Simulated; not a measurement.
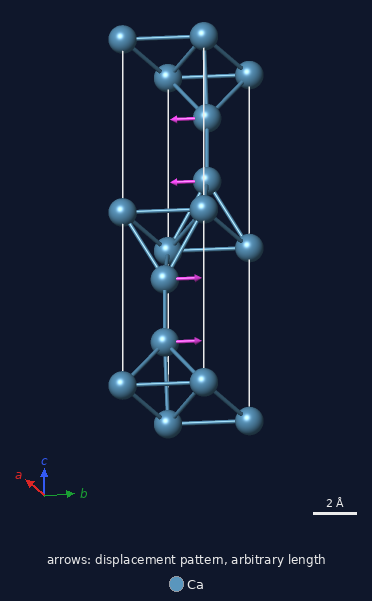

Lattice vibrations of a crystal of Ca (a generated structure), space group P6₃/mmc (No. 194), at the zone centre. The optical levels lie at 44i (×2), 34i (×2), 36 (×2), 60 (×2), 64 (×2), 78, 86, 129, 142, 153 cm⁻¹. One mode is drawn. The pink arrows give the relative displacements of the atoms. A ball-and-stick model of the cell of the calculation, seen from a free direction.

These are results of an electronic-structure code, DFT PBE, scalar-relativistic, plane waves, PAW, not measurements. Settings: plane-wave cutoff 420 eV; k-point mesh 12 × 12 × 2; occupations fermi dirac; smearing width 0.15 eV; no spin polarisation.

The frequencies depend somewhat on the k-mesh and the smearing.

### To which level does it belong?

The level at 36 cm⁻¹. This is the E₂g mode (doubly degenerate; one member of the set is drawn), optical level 3 of 10, counted from below (2 lower levels are imaginary, so the structure is unstable), Raman-active by symmetry. The Ca (2a) atoms stay at rest; atoms of one kind move against one another, with no net shift of their sublattice.

Timing: the PBE phonon run behind this took 4.7 min on 4 threads of Arm Neoverse V1, with a peak memory of 2.6 GiB. Launch command: `dft run input.yaml --threads 4 --pin off --max-ram 8192MiB --backend cpu --events-out ev --progress --plain --runs-dir out`. The host was shared, and the program was a development build.
